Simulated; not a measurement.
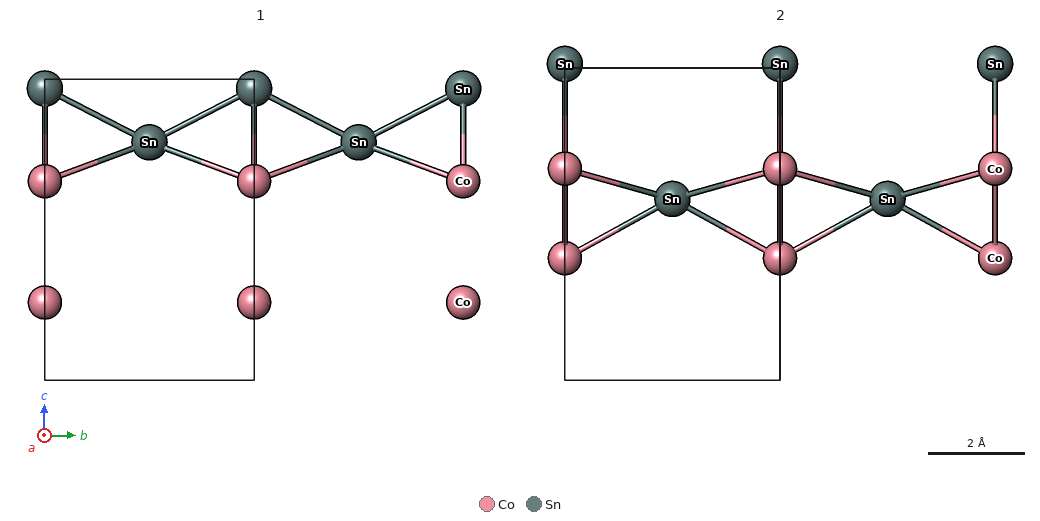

Two geometries of solid Co₃Sn₂ (a generated structure, set up in Pmm2) (coarse preliminary run), drawn at one scale. One is the start of a relaxation, the other its converged end. A ball-and-stick model of the cell of the calculation, repeated 1 × 2 × 1 with one cell outlined, seen along the a axis.

Computed with DFT PBE, scalar-relativistic, plane waves, PAW. (plane-wave cutoff 420 eV; k-point mesh 4 × 4 × 4; occupations gaussian; smearing width 0.1 eV; collinear spin; cell and atoms relaxed; force threshold 0.04 eV/Å; at most 70 steps)

> Which of the two is the end point?

Structure 2 is the relaxed one. The largest move relative to the cell is that of a Sn atom, 1.37 Å along −c. By element the largest moves are Sn 1.37 Å, Co 0.87 Å. Cell: a 3.852 → 4.590 Å (+19.2 %), b 4.374 → 4.498 Å (+2.8 %), c 6.297 → 6.531 Å (+3.7 %). Volume +27.1 %. Near-neighbour distances that change, for instance: Co–Sn 4.000 → 2.568 Å, Sn–Sn 2.460 → 3.610 Å, Co–Co 1.760 → 2.472 Å, Co–Sn 1.822 → 2.468 Å. New near contacts form: Co–Sn (4.00 → 2.57 Å). Near contacts open: Sn–Sn (2.46 → 3.61 Å). Bond angles that change, for instance: Sn–Co–Sn 63.7° → 88.8°, Co–Sn–Co 141.9° → 152.3°, Co–Co–Sn 110.7° → 117.9°. The space group stays Pmm2 (No. 25). After 12 accepted moves (14 points after the start) the energy has fallen by 2415 meV per atom. The largest force component goes from 22 to 0.034 eV/Å. The pressure goes from 55.74 to 0.13 GPa. The SCF was repeated twice at an unchanged geometry on a basis and grid sized afresh for the cell, which shifted the energy by 25.4 meV per atom at most. The program noted that the starting moments weren't kept. The run may lie on a higher electronic state than the lowest, so the end point isn't shown to be the ground-state structure.

Limits of the set-up: the k-point mesh may be coarse for a cell with partly filled bands.

Cost: the PBE cell relaxation behind this (5 atoms in its input) took 3.1 min (wall time) on 4 threads of AMD EPYC 7R43 (Zen 3), with a peak memory of 1.1 GiB. Launch command: `dft run input.yaml --threads 4 --pin off --max-ram 8192MiB --backend cpu --events-out ev --progress --plain --runs-dir out`. The host was shared with other jobs. The program was a development build.
